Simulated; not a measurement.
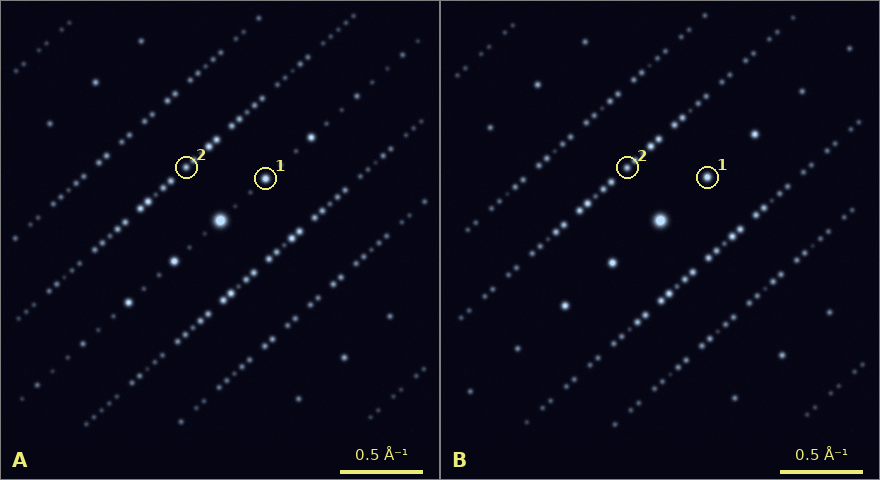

Kinematic electron diffraction patterns (300 kV, B = 0.5 Å², same scale) along [100] of the run's own cell, for the start and the end of one relaxation of BRh with DFT PBE, scalar-relativistic, plane waves, PAW. k mesh 12×12×3. The start is a generated model structure, and the relaxation ends in the nearest stationary point of its symmetry, not necessarily the ground state. Spot 1 is 0 0 -6 and spot 2 is 0 1 -1 in both.

Start structure:

```
CELL_PARAMETERS angstrom
3.09635 0.00000 0.00000
-1.54818 2.68152 0.00000
0.00000 0.00000 15.29741
ATOMIC_POSITIONS crystal
B 0.00000 0.00000 0.00000
Rh 0.66667 0.33333 0.08333
B 0.33333 0.66667 0.16667
Rh 0.00000 0.00000 0.25000
B 0.66667 0.33333 0.33333
Rh 0.33333 0.66667 0.41667
B 0.00000 0.00000 0.50000
Rh 0.33333 0.66667 0.58333
B 0.66667 0.33333 0.66667
Rh 0.00000 0.00000 0.75000
B 0.33333 0.66667 0.83333
Rh 0.66667 0.33333 0.91667
```

Q: Which pattern belongs to the start structure, and which to the relaxed one?

A: B is the start: its cell gives d(1) = 2.550 Å, d(2) = 2.641 Å and an angle of 80.1°. A is the relaxed structure, with d(1) = 2.647 Å (+3.8 %), d(2) = 2.600 Å (-1.6 %) and 80.6°.

Q: Name reflections whose intensity changes strongly on relaxation.

A: 0 0 8, 0 0 14 come into sight.

Q: What did the relaxation do to the structure and the energy?

A: The volume changed by +0.3 % to 10.62 Å³ an atom; with the mean shift removed, the atoms moved by up to 0.07 Å relative to the cell; the space group stayed P6_3/mmc (No. 194); the free energy fell by 37 meV an atom. Relaxed cell: a = 3.043 Å, b = 3.043 Å, c = 15.885 Å, α = 90.00°, β = 90.00°, γ = 120.00°.

Cost: the PBE cell relaxation behind this (12 atoms in its input) took 3.6 min of wall time on one thread of Arm Neoverse V1, with a peak memory of 0.55 GiB. Command: `dft run input.yaml --threads 1 --pin off --max-ram 2560MiB --backend cpu --events-out ev --progress --plain --runs-dir out`. The host was shared, and the program was a development build.
